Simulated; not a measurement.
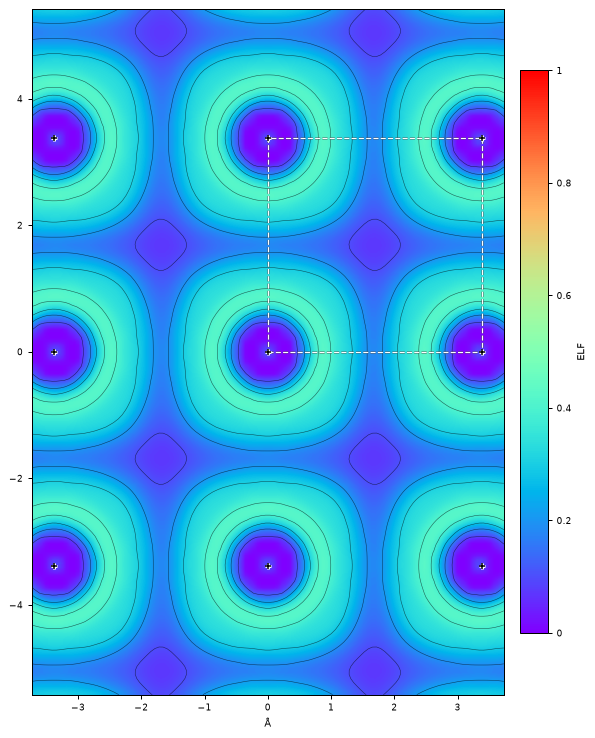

The ELF on a plane through atoms (crosses mark nuclei in the plane).

All numbers below come from an electronic-structure code, DFT, BLYP, plane waves (420 eV) with PAW, scalar-relativistic.

Candidates:
A. Tl, a = 3.38 Å, b = 3.38 Å, c = 3.38 Å, α = 90.00°, β = 90.00°, γ = 90.00°. Space group Pm-3m; set up as Tl, simple cubic; a generated structure, not necessarily the stable one; a base cell at its own volume; computed without spin polarisation.
B. Os, a = 4.44 Å, b = 4.44 Å, c = 2.80 Å, α = 90.00°, β = 90.00°, γ = 120.00°. Space group P6/mmm; set up as Os, omega (AlB2-type); a generated structure, not necessarily the stable one; changed on purpose from its base cell (volume × 1.04); computed pressure about −11 GPa in this cell; computed without spin polarisation.

> Which system is this?

Candidate A: Tl on the (100) plane of the conventional cell, which holds Tl. Tl–Tl (3.38 Å): the ELF is about 0.20 at the midpoint; no shared electron pair shows on this line.

Time and hardware: of two timed runs behind this (BLYP equation of state), the shorter took 1.1 s of wall time and the longer 7.1 s, on 2 threads (processor not recorded). The program was a development build.
